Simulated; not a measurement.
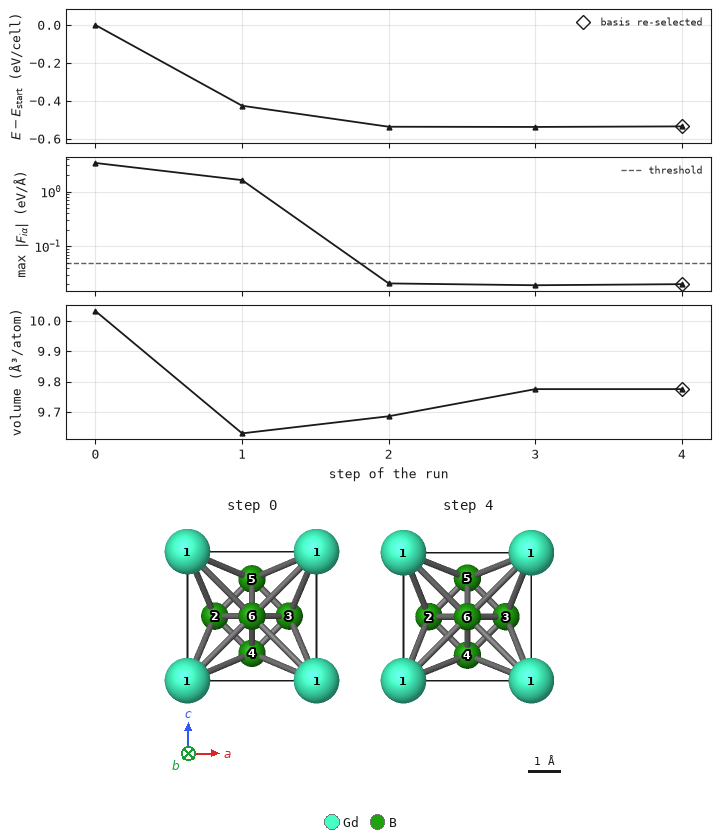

First and last geometry of a relaxation of solid GdB6 (a generated structure, set up in Pm-3m) (coarse preliminary run), with the history of the run. Style: ball-and-stick. Shown: the cell of the calculation, along the b axis.

These are results of an electronic-structure code, DFT PBEsol, scalar-relativistic, plane waves, PAW, not measurements. Set-up: plane-wave cutoff 420 eV; k-point mesh 6 × 6 × 6; occupations gaussian; smearing width 0.1 eV; collinear spin; cell and atoms relaxed; force threshold 0.05 eV/Å; at most 80 steps.

Question: What do the curves and the structures tell?

Answer: It converged. The largest moves relative to the cell, 0.051 Å, are those of B atoms. Gd stays in place. The drawn cell changes as follows: a = b = c 4.126 → 4.090 Å (−0.9 %); the volume changes by −2.6 %. Near-neighbour distances that change, for instance: B–B 1.747 → 1.629 Å, B–B 1.682 → 1.740 Å, B–Gd 3.045 → 3.005 Å. The space group stays Pm-3m (No. 221). The energy falls by 0.535 eV per cell of the calculation in 3 accepted moves (4 points after the start). Largest force component: 3.3 eV/Å at the start, 0.02 eV/Å at the end. Pressure: 0.55 GPa at the start and −0.31 GPa at the end. At 1 point the geometry stayed and the basis and grid were re-selected for the new cell (energy shift of 2.9 meV per cell of the calculation at most each time). Cost: 4.2 s on 8 threads of Intel(R) Xeon(R) Platinum 8488C (Sapphire Rapids), on a shared host, peak memory 0.57 GiB.
